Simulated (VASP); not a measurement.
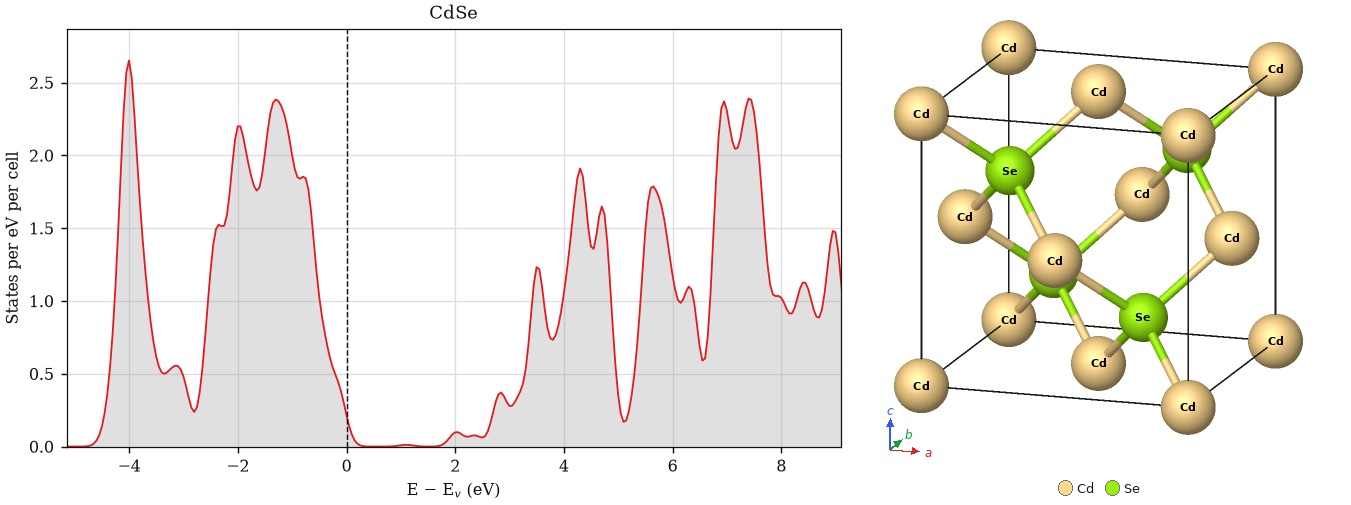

Density of states of CdSe, space group F-43m (No. 216), 2 atoms in the cell, zincblende type, hydrostatic strain −1.0%, beside the structure. VASP 6.6.1; DFT, r2SCAN, plane waves, PAW, 8×8×8 k mesh, 520 eV cutoff, Gaussian smearing of 0.01 eV. Energies are counted from the top of the valence band. The curve is built from the levels of the k mesh with Gaussians 0.3 eV wide, which also blur the band edges.

There is a gap; over the k points computed it is 1.10 eV (direct among those points). The upper group of valence states starts about 4.5 eV under the valence-band top, with a gap beneath it; it holds about 6 electrons a cell.

Timing: the r2SCAN single point behind this (2 atoms in its input) took 61 s of wall time on one MPI rank of Intel Xeon Platinum 8488C. Launch command: `mpirun -np 1 vasp_std`. The host was shared with other jobs, which can slow a run.
